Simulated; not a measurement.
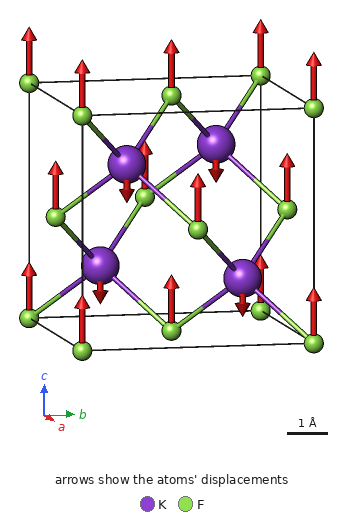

The lowest optical mode of crystalline KF (a generated structure), space group F-43m (No. 216), at the zone centre. Displacements are drawn as red arrows; their common scale and sign are arbitrary. A ball-and-stick model of the conventional cell (4 times the calculation's cell), seen slightly off an axis. Lengths and directions refer to the drawn axes.

The calculation used DFT PBE, scalar-relativistic, plane waves, PAW. Set-up: plane-wave cutoff 420 eV; k-point mesh 8 × 8 × 8; occupations fixed; no spin polarisation.

Frequencies are those without the non-analytic (LO–TO) term.

**Is this crystal at a minimum with respect to the drawn distortion?**

Yes: this softest mode has a real frequency, and so have all others here. That speaks for this wave vector alone: the rest of the zone isn't judged here. This is the T₂ mode (triply degenerate; one member of the set is drawn) at 199 cm⁻¹, the only optical level, infrared- and Raman-active by symmetry. The F sublattice moves against the K sublattice, along c; the kinetic energy is shared as F 67 %, K 33 %.

The PBE phonon run behind this took 16 min on one thread of Arm Neoverse V1, with a peak memory of 0.95 GiB. Launch command: `dft run input.yaml --threads 1 --pin off --max-ram 2048MiB --backend cpu --events-out ev --progress --plain --runs-dir out`. The host was shared with other jobs. The program was a development build.
